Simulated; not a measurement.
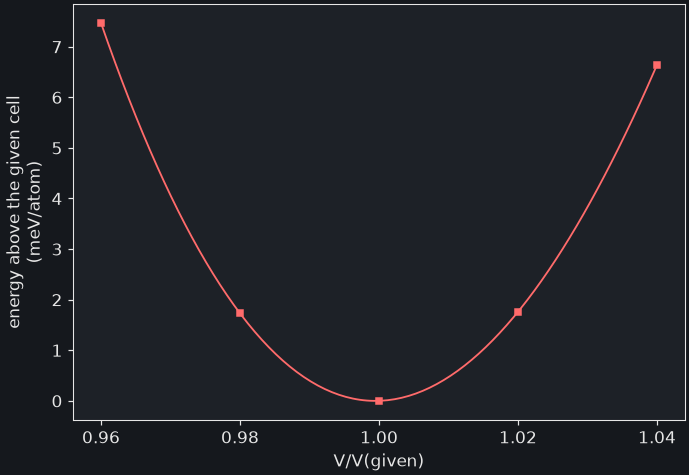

The picture above shows the energy above the given cell against V/V(given).

Computed with an electronic-structure code: plane-wave density functional theory, PAW datasets, Gaussian smearing 0.05 eV: equation of state, the given zero-pressure cell scaled in volume with shape and atoms relaxed (as far as symmetry leaves them free). Level: PBEsol with D3(BJ), no spin polarisation. The state reached is without moments.

### For which of these solids was it computed?
A. CeO₂, Fm-3m (No. 225), 12.9 Å³/atom
B. LuH₂, Fm-3m (No. 225), 9.9 Å³/atom
C. YbPb, P4/mmm (No. 123), 25.7 Å³/atom

C, YbPb: energy above the given cell from 0.00 meV/atom to 7.47 meV/atom. The others give: CeO₂, energy above the given cell from 0.00 meV/atom to 13.89 meV/atom; LuH₂, energy above the given cell from 0.00 meV/atom to 5.32 meV/atom.

For CeO₂, limits of the calculation: no spin-orbit coupling, which matters for these elements.

For LuH₂, limits of the calculation: no spin-orbit coupling, which matters for these elements.

For YbPb, limits of the calculation: no spin-orbit coupling, which matters for these elements.

Cost: 15 of the runs behind this (inputs of 2 to 3 atoms) took 0.54 to 2.8 s of wall time each (median 0.97 s), on 4 threads of Arm Neoverse V1 or Intel Xeon Platinum 8488C (Sapphire Rapids). The hosts were shared with other jobs. The program was a development build.
